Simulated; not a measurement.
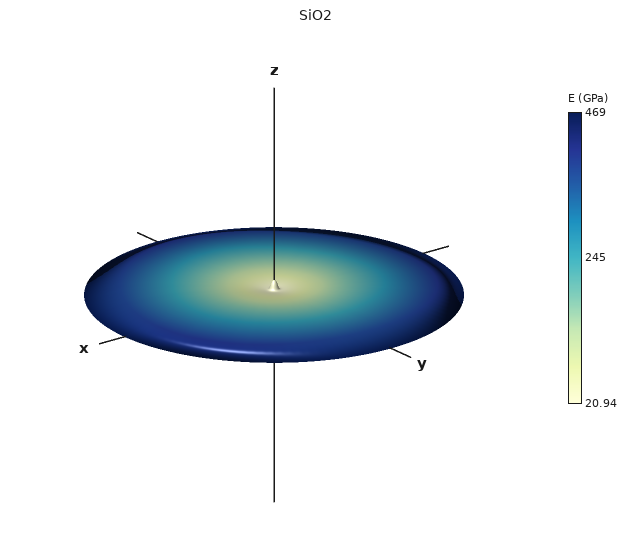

Figure. Young's modulus as a surface whose radius and colour give its value in each direction for SiO₂, space group P-3m1 (No. 164) (cell built by us, not taken from a database).

Over all directions E runs from 21 to 469 GPa, a ratio of 22, a strong anisotropy. E is 469 GPa along x, 469 GPa along y and 40 GPa along z, and 26 GPa along the body diagonal x + y + z. The Hill averages are K = 89 GPa and G = 58 GPa, Poisson's ratio 0.23; K/G = 1.55.

Calculation: elastic stress-strain coefficients at zero temperature from small strains of the given cell, Voigt order xx yy zz yz xz xy, Cartesian axes of the cell vectors; plane waves with PAW datasets, Γ-centred k mesh. Level: PBE with D3(BJ), no spin polarisation.

```json
{"setting": "wave cutoff", "value": "420 eV"}
{"setting": "k mesh", "value": "12×12×6"}
{"setting": "occupations", "value": "fixed"}
{"setting": "ions", "value": "relaxed"}
{"setting": "strain amplitude", "value": "0.002"}
```

Structure:
```xyz
3
Lattice="2.6865 0.0000 0.0000 -1.3432 2.3266 0.0000 0.0000 0.0000 4.6015" Properties=species:S:1:pos:R:3 pbc="T T T"
Si    0.0000    0.0000    0.0000
O     1.3432    0.7755    0.9156
O     0.0000    1.5510    3.6859
```

Run time: the PBE+D3(BJ) elastic-constant run behind this (3 atoms in its input) took 46 s of wall time on one thread of Intel Xeon 6975P-C (Granite Rapids), with a peak memory of 0.44 GiB. Launch command: `dft run input.yaml --threads 1 --pin off --max-ram 2560MiB --backend cpu --events-out ev --progress --plain --runs-dir out`. The host was shared, and the program was a development build.
